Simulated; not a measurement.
Consider Sr3Sn2O7.

Input

```
crystal:
  lattice:
    - [10.4100571583, -2.9099738789, 0.0]
    - [10.4100571583, 2.9099738789, 0.0]
    - [0.0, 0.0, 5.8230574257]
  atoms:
    - { symbol: Sr, position: [0.7551816694, 0.2448183306, 0.7378155042] }
    - { symbol: Sr, position: [0.2448183306, 0.7551816694, 0.2378155042] }
    - { symbol: Sr, position: [0.9480815021, 0.4278153487, 0.7623286167] }
    - { symbol: Sr, position: [0.0519184979, 0.5721846513, 0.2623286167] }
    - { symbol: Sr, position: [0.5721846513, 0.0519184979, 0.7623286167] }
    - { symbol: Sr, position: [0.4278153487, 0.9480815021, 0.2623286167] }
    - { symbol: Sn, position: [0.1524746484, 0.6505768212, 0.7505972087] }
    - { symbol: Sn, position: [0.8475253516, 0.3494231788, 0.2505972087] }
    - { symbol: Sn, position: [0.6505768212, 0.1524746484, 0.2505972087] }
    - { symbol: Sn, position: [0.3494231788, 0.8475253516, 0.7505972087] }
    - { symbol: O, position: [0.3892915103, 0.0041566038, 0.7442563291] }
    - { symbol: O, position: [0.6107084897, 0.9958433962, 0.2442563291] }
    - { symbol: O, position: [0.0041566038, 0.3892915103, 0.2442563291] }
    - { symbol: O, position: [0.9958433962, 0.6107084897, 0.7442563291] }
    - { symbol: O, position: [0.5974618673, 0.6257250598, 0.0143683868] }
    - { symbol: O, position: [0.4025381327, 0.3742749402, 0.5143683868] }
    - { symbol: O, position: [0.6257250598, 0.5974618673, 0.5143683868] }
    - { symbol: O, position: [0.3742749402, 0.4025381327, 0.0143683868] }
    - { symbol: O, position: [0.069364293, 0.0971322979, 0.986765413] }
    - { symbol: O, position: [0.930635707, 0.9028677021, 0.486765413] }
    - { symbol: O, position: [0.3224091021, 0.6775908979, 0.75785329] }
    - { symbol: O, position: [0.6775908979, 0.3224091021, 0.25785329] }
    - { symbol: O, position: [0.9028677021, 0.930635707, 0.986765413] }
    - { symbol: O, position: [0.0971322979, 0.069364293, 0.486765413] }
basis:
  ecutwfc: 420
  xc_grid: 2
kpoints:
  mp_grid: { grid: [6, 6, 6] }
hamiltonian:
  xc: pbe
scf:
  occupations: { method: fixed }
output:
  forces: true
  stress: true
  eigenvalues: true
  polarization: {}
  write_density: true
  write_potential: true
  elf: true
  volumetric_format: npy
```

Run with:

```sh
dft run input.yaml --threads 8 --pin off --max-ram 22528MiB --backend cpu --events-out ev --progress --plain --runs-dir out
```

Below, planes, directions and counts refer to the conventional cell (a = 20.82 Å, b = 5.82 Å, c = 5.82 Å, α = 90.00°, β = 90.00°, γ = 90.00°).

Space group Cmc2₁; a generated structure, not necessarily the stable one.

Computed with an electronic-structure code, DFT PBE, scalar-relativistic, plane waves, PAW.

Question: What can the converged valence pseudo-density and electron localisation function tell about the bonding?

Answer: Sn–O (2.07 Å): ρ is about 0.66 e/Å³ halfway; the ELF peaks at about 0.80 in the valence shell of O, 0.6 Å from its nucleus, and is about 0.25 at the midpoint: no shared electron pair shows on this line.
Sr–O (2.44 Å): ρ is about 0.29 e/Å³ halfway; the ELF peaks at about 0.80 in the valence shell of O, 0.6 Å from its nucleus, and drops to about 0.10 between the two atoms: an ionic contact with no shared pair.
Sr–O (2.52 Å): the density is about 0.25 e/Å³ at the midpoint; the ELF is about 0.10 at the midpoint: a closed-shell, largely ionic contact.

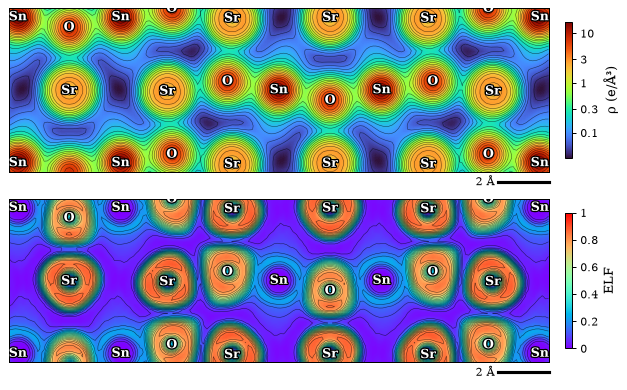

Computed valence pseudo-density and electron localisation function on the (001) plane of the conventional cell, in this order. 

The density is the valence pseudo-density of a PAW calculation; it isn't the true density close to the nuclei.

A run of the PBE single point behind this (24 atoms in its input) took 1.9 min of wall time on 8 threads of Intel Xeon Platinum 8259CL (Skylake/Cascade Lake), with a peak memory of 4.6 GiB. The host was shared, and the program was a development build.
